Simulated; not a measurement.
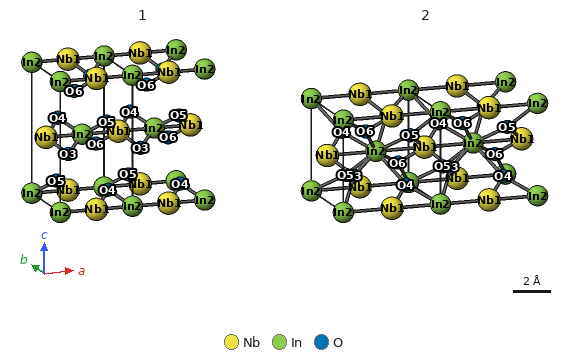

Two geometries of solid NbInO4 (built on the BPS4-23 type type), drawn at one scale. One is the start of a relaxation, the other its converged end. A ball-and-stick model of the conventional cell (2 times the calculation's cell), repeated 2 × 1 × 1 with one cell outlined, seen slightly off an axis. Lengths and directions refer to the drawn axes.

These are results of an electronic-structure code, DFT, PBEsol, plane waves, PAW, not measurements. Settings: plane-wave cutoff 420 eV; k-point mesh 6 × 6 × 6; occupations fermi dirac; smearing width 0.03 eV; no spin polarisation; cell and atoms relaxed; force threshold 0.01 eV/Å; at most 120 steps.

Question: Which geometry has the lower energy?

Answer: Structure 2 is the relaxed one. After 20 accepted moves (26 points after the start) the energy has fallen by 4799 meV per atom. Largest force component: 21 eV/Å at the start, 0.00046 eV/Å at the end. Pressure: 219.31 GPa at the start and 0.00 GPa at the end. The line search rejected the trial steps at points 13, 19 of the run, counted from 0. At 4 points the geometry stayed and the basis and grid were re-selected for the new cell (energy shift of 127 meV per atom at most each time). The largest moves relative to the cell, 0.45 Å, are those of O3, O4, O5 and O6. O5 goes along [1 0 3]. Nb and In stay in place. The volume changes by +6.5 %, with a 4.231 → 5.693 Å (+34.6 %), b 4.679 → 5.250 Å (+12.2 %), c 7.449 → 5.253 Å (−29.5 %). Near-neighbour distances that change, for instance: In2–O3 3.397 → 2.573 Å, Nb1–In2 2.115 → 2.846 Å, In2–O3 (another image) 1.643 → 2.188 Å, Nb1–O3 1.559 → 1.867 Å. Bond angles that change, for instance: O3–In2–O4 93.9° → 82.0°, O3–In2–O5 116.2° → 124.7°, Nb1–O5–In2 82.7° → 88.8°. The space group (tolerance 0.01 Å) goes from I222 (No. 23) to I-42m (No. 121).

Timing: the PBEsol relaxation behind this (6 atoms in its input) took 2.4 min (wall time) on 2 threads of Arm Neoverse V1, with a peak memory of 0.39 GiB. Command: `dft run input.yaml --threads 2 --pin off --max-ram 2211MiB --backend cpu --events-out ev --progress --plain --runs-dir out`. The host was shared, so the time is rough. The program was a development build.
